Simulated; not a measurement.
System: AgCl, space group Fm-3m (No. 225) (cell built by us, not taken from a database).

Starting cell:
```xyz
2
Lattice="0.0000 2.8060 2.8060 2.8060 0.0000 2.8060 2.8060 2.8060 0.0000" Properties=species:S:1:pos:R:3 pbc="T T T"
Ag    0.0000    0.0000    0.0000
Cl    2.8060    2.8060    2.8060
```

How it was computed, with an electronic-structure code: harmonic phonon frequencies at the irreducible points of a q mesh with atoms at rest in the given cell, q in fractions of the reciprocal cell vectors, no long-range term at q = 0, imaginary frequencies are negative, the first points where there are many; plane waves with PAW datasets. Level: PBE, no spin polarisation.

```tsv
setting	value
wave cutoff	420 eV
k mesh	8×8×8
occupations	fixed
pressure	0 GPa
phonon method	linear response
q mesh	4×4×4
```

Predict the phonon frequencies at several wave vectors (in fractions of the reciprocal vectors of the given cell).

No frequency is imaginary, so the structure is stable to these displacements at the wave vectors computed. The highest mode among the wave vectors computed lies at 178.4 cm⁻¹, at (0 0 −0.5) (at the zone centre itself the field of polar modes is left out).

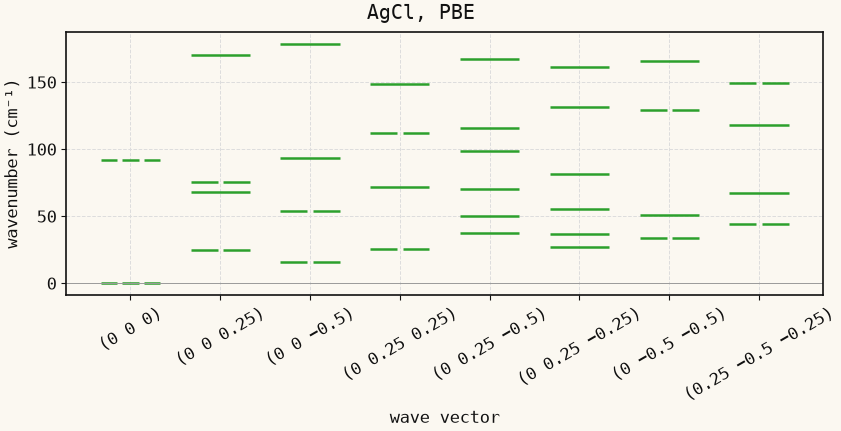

Imaginary frequencies are drawn as negative.

Cost: the PBE phonon run behind this took 6.8 min on one thread of Arm Neoverse V1, with a peak memory of 1 GiB. The command was `dft run input.yaml --threads 1 --pin off --max-ram 2560MiB --backend cpu --events-out ev --progress --plain --runs-dir out`. The host was shared, and the program was a development build.
